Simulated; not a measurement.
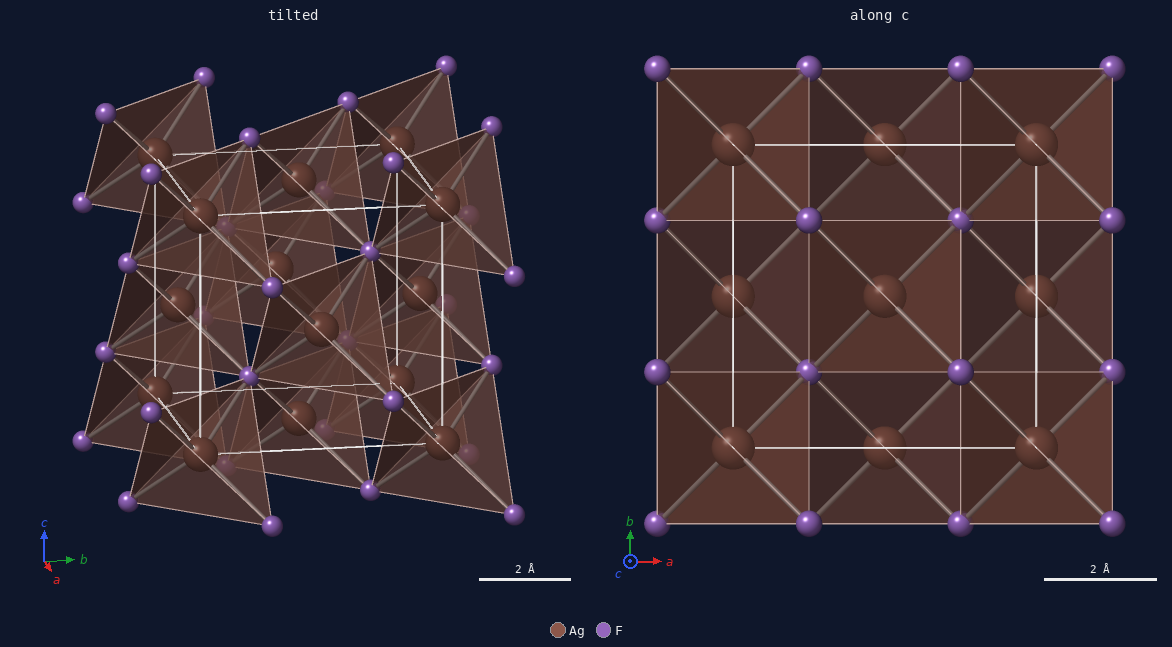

An orthographic polyhedral view of the structure, slightly off an axis and along the c axis. The conventional unit cell is outlined; an atom on or near a face, edge or corner is repeated at each equivalent position. A few atoms beyond the faces are included.

AgF, zinc blende (sphalerite type), space group F-43m (No. 216), a = 5.425 Å, b = 5.425 Å, c = 5.425 Å, α = 90.00°, β = 90.00°, γ = 90.00°. Its origin is a structure type filled with these elements by a generator (whether the compound takes this form wasn't checked). The cell was then strained or its atoms displaced on purpose. An electronic-structure calculation with the program was run on it.

This one geometry was computed with an electronic-structure code (DFT, plane waves, PAW) at three levels of theory: PBE, HSE06 and r2SCAN. It was relaxed with r2SCAN and then strained.

> Which level gives the highest pressure at this volume, and what does that say about its equilibrium volume?

Highest: PBE (0.9 GPa), which points to the largest equilibrium volume. Lowest, with the smallest volume: r2SCAN (-1.9 GPa). Levels within 0.5 GPa of each other can't be told apart.

> How does the band gap change with the level of theory?

PBE: a gap of 0.19 eV, direct; r2SCAN: a gap of 0.54 eV, direct; HSE06: a gap of 2.02 eV, direct.

> Collect the results in a table.

| level | cutoff (eV) | k-mesh of the run's cell | gap (eV) | pressure (GPa) |
| --- | --- | --- | --- | --- |
| PBE | 420 | 8×8×8 | 0.19 | 0.9 |
| HSE06 | 420 | 6×6×6 | 2.02 | 0.3 |
| r2SCAN | 500 | 8×8×8 | 0.54 | -1.9 |

Gaps are taken on the k-mesh, the band path or extra points of each run.

Wall times with 2 atoms in the input: PBE single point, 0.87 s; r2SCAN single point, 1.9 s; HSE06 single point, 20 s. They ran on 4 threads (processor not recorded). Each time covers all that its run computed. The program was a development build.
